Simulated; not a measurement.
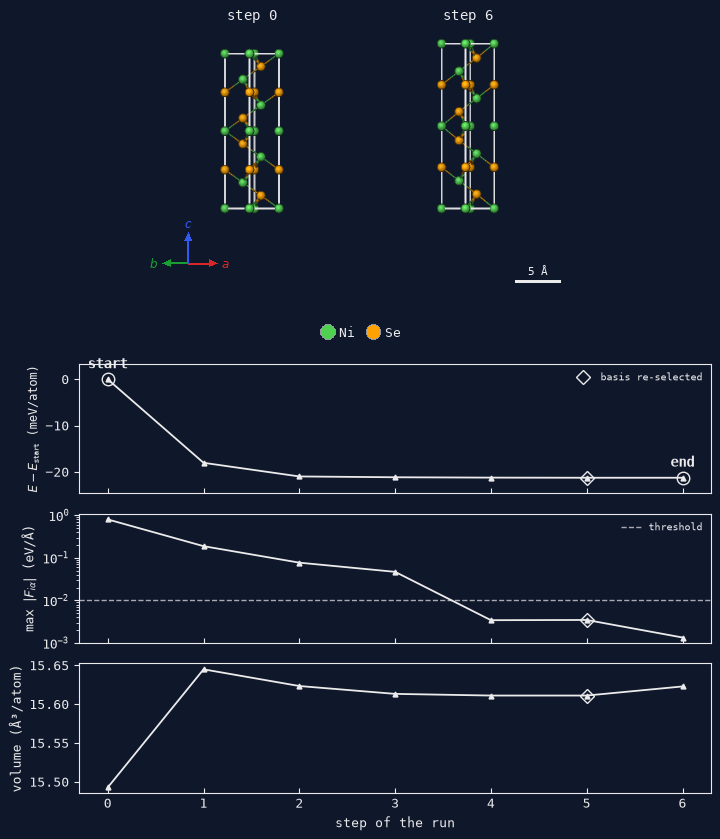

First and last geometry of a relaxation of solid NiSe (a generated structure, set up in P6_3/mmc), with the history of the run. Style: ball-and-stick. Shown: the cell of the calculation, from a free direction.

These are results of DFT PBE, scalar-relativistic, plane waves, PAW; settings changed, not measurements.

Input file:
```yaml
crystal:
  lattice:
    - [3.5242313955, 0.0, 0.0]
    - [-1.7621156978, 3.0520739173, 0.0]
    - [0.0, 0.0, 17.2843926965]
  atoms:
    - { symbol: Ni, position: [0.0, 0.0, 0.0] }
    - { symbol: Se, position: [0.6666666667, 0.3333333333, 0.0833333333] }
    - { symbol: Ni, position: [0.3333333333, 0.6666666667, 0.1666666667] }
    - { symbol: Se, position: [0.0, 0.0, 0.25] }
    - { symbol: Ni, position: [0.6666666667, 0.3333333333, 0.3333333333] }
    - { symbol: Se, position: [0.3333333333, 0.6666666667, 0.4166666667] }
    - { symbol: Ni, position: [0.0, 0.0, 0.5] }
    - { symbol: Se, position: [0.3333333333, 0.6666666667, 0.5833333333] }
    - { symbol: Ni, position: [0.6666666667, 0.3333333333, 0.6666666667] }
    - { symbol: Se, position: [0.0, 0.0, 0.75] }
    - { symbol: Ni, position: [0.3333333333, 0.6666666667, 0.8333333333] }
    - { symbol: Se, position: [0.6666666667, 0.3333333333, 0.9166666667] }
basis:
  ecutwfc: 420
kpoints:
  mp_grid: { grid: [12, 12, 2] }
hamiltonian:
  xc: pbe
scf:
  occupations: { method: gaussian, width: 0.1 }
  algorithm: direct_min
output:
  forces: true
  eigenvalues: true
  stress: true
relax:
  adjacent_minimum: "off"
  f_tol: 0.01
  max_steps: 45
  cell: { stress_tol: 0.05 }
```

Run as
```bash
dft run input.yaml --threads 2 --pin off --max-ram 4096MiB --backend cpu --events-out ev --progress --plain --runs-dir out
```

Did the run converge, and what did it change?

The run was cut off at its time limit before the relaxation converged, so the last structure is only a point on the way. Over 5 accepted moves (6 points after the start) the energy falls by 21.3 meV per atom. The largest force component goes from 0.8 to 0.0013 eV/Å. The pressure goes from 1.74 to −0.04 GPa. The SCF was repeated once at an unchanged geometry on a basis and grid sized afresh for the cell, which shifted the energy by less than 0.05 meV per atom at most. The largest moves relative to the cell, 0.074 Å, are those of Se2, Se6, Se8 and Se12. Se8 goes along +c. By element the largest moves are Se 0.074 Å, Ni 0.018 Å. The drawn cell changes as follows: a = b 3.524 → 3.431 Å (−2.7 %), c 17.284 → 18.394 Å (+6.4 %); the volume changes by +0.8 %. Near-neighbour distances that change, for instance: Se2–Se12 2.881 → 3.214 Å, Ni1–Se12 2.493 → 2.550 Å, Ni11–Se12 2.493 → 2.470 Å. Bond angles that change, for instance: Se2–Ni1–Se12 70.6° → 78.1°, Se2–Ni1–Se2 90.0° → 84.5°, Ni1–Se12–Ni1 90.0° → 84.5°. The space group stays P6_3/mmc (No. 194). Cost: 6.2 min on 2 threads of AMD EPYC 9R45 96-Core Processor (Zen 5), with other jobs on the host, peak memory 2.8 GiB.
